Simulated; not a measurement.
System: MnSb.

```cif
data_structure
_symmetry_space_group_name_H-M 'P 1'
_symmetry_Int_Tables_number 1
_cell_length_a 6.9397
_cell_length_b 6.9397
_cell_length_c 6.9397
_cell_angle_alpha 33.557
_cell_angle_beta 33.557
_cell_angle_gamma 33.557
_cell_volume 90.96
loop_
_atom_site_label
_atom_site_type_symbol
_atom_site_fract_x
_atom_site_fract_y
_atom_site_fract_z
_atom_site_occupancy
Mn1 Mn 0.00000 0.00000 0.00000 1
Mn2 Mn 0.50000 0.50000 0.50000 1
Sb1 Sb 0.25000 0.25000 0.25000 1
Sb2 Sb 0.75000 0.75000 0.75000 1
```

Space group Fm-3m; built by placing these elements on a known structure type; site moments Mn: +4.2 μB (×2) in one cell of 4 atoms, with smaller moments on Sb (up to −0.19 μB) (parallel moments (a ferromagnetic arrangement) in this solution); spin-polarised.

Theory: DFT, PAW plane waves, r2SCAN.

What will maps of the electron localisation function show?

Mn–Sb (2.83 Å): the ELF reaches about 0.60 near the midpoint.

Which way does charge flow, and how much by Bader's partition?

Electrons move from Mn towards Sb. Bader charges: Mn +0.75 and Sb −0.75 e.

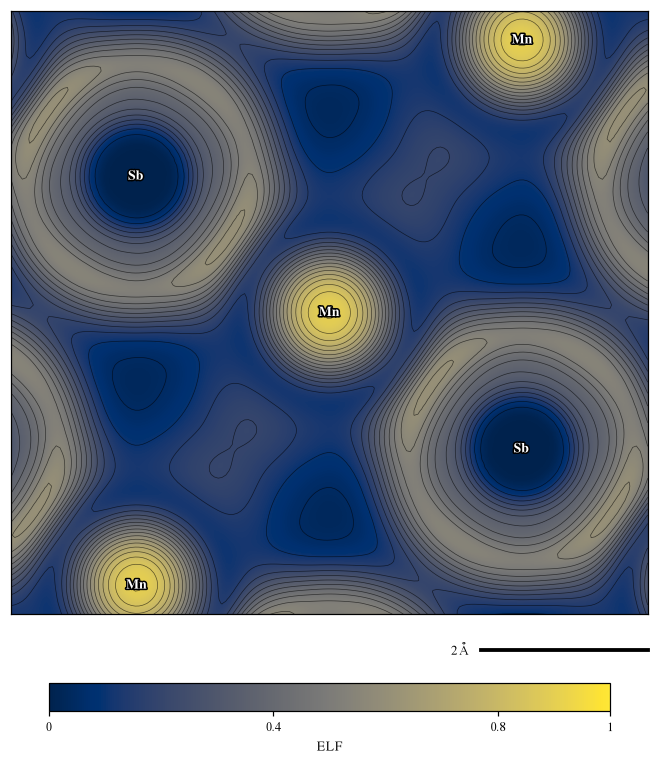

Computed electron localisation function on the (101̄) plane of the calculation cell. 

Core electrons are frozen (PAW), and the valence fields are smoothed inside the atomic spheres.

Timing: the run behind this (4 atoms in its input) took 74 s of wall time on one thread (processor not recorded). The program was a development build.
